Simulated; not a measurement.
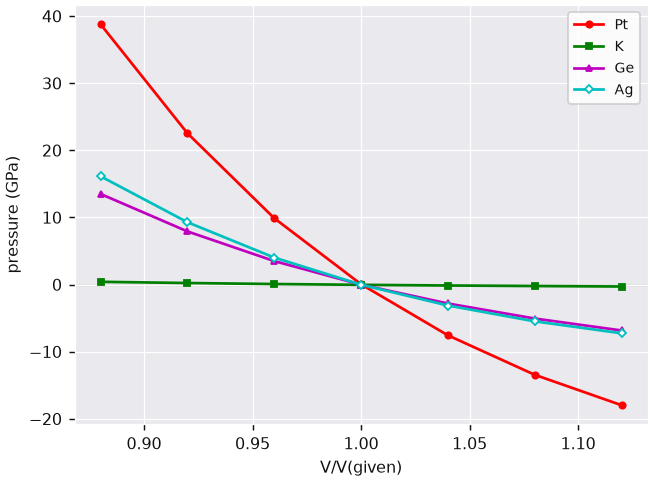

The picture above shows the pressure against V/V(given), with one curve for each element, for Ag, Ge, K and Pt (all in space group Pm-3m (No. 221)).

Computed with an electronic-structure code: plane-wave DFT, scalar-relativistic PAW made under PBE with cores redone for the functional, no dispersion; the given relaxed cell is scaled uniformly, energy at zero smearing counts from the unscaled cell, pressure at the given Fermi-Dirac smearing is positive in compression. Level: PBEsol, no spin polarisation.

wave cutoff 420 eV; smearing width 0.1 eV.

Settings that differ: Pt: k mesh 14×14×14; K: k mesh 8×8×8; Ge: k mesh 13×13×13; Ag: k mesh 13×13×13; V(given) differs: Pt 17.34 Å³/atom, K 77.03 Å³/atom, Ge 19.01 Å³/atom, Ag 19.37 Å³/atom.

### Order the curves by fitted bulk modulus, smallest first.

K 3, Ge 79, Ag 88, Pt 217 GPa.

### For Pt: read off the course of the pressure.

It falls from 38.78 GPa at V/V(given) 0.88 to −17.97 GPa at 1.12, and changes sign near 1.00.

The computed values:

Pt:
```csv
V/V(given),pressure (GPa)
0.88,38.78
0.92,22.55
0.96,9.89
1.00,0.05
1.04,-7.56
1.08,-13.44
1.12,-17.97
```

K:
```csv
V/V(given),pressure (GPa)
0.88,0.41
0.92,0.23
0.96,0.08
1.00,-0.04
1.04,-0.14
1.08,-0.22
1.12,-0.29
```

Ge:
```csv
V/V(given),pressure (GPa)
0.88,13.50
0.92,7.92
0.96,3.50
1.00,-0.02
1.04,-2.82
1.08,-5.06
1.12,-6.84
```

Ag:
```csv
V/V(given),pressure (GPa)
0.88,16.13
0.92,9.29
0.96,4.02
1.00,-0.02
1.04,-3.12
1.08,-5.48
1.12,-7.26
```

Run times: 28 timed runs behind this (PBEsol equation of state) needed 0.54 to 1.3 s of wall time each (median 0.79 s), on 2 threads of Arm Neoverse V1 or Arm Neoverse V2 (where recorded). Some hosts were shared with other jobs. The program was a development build.
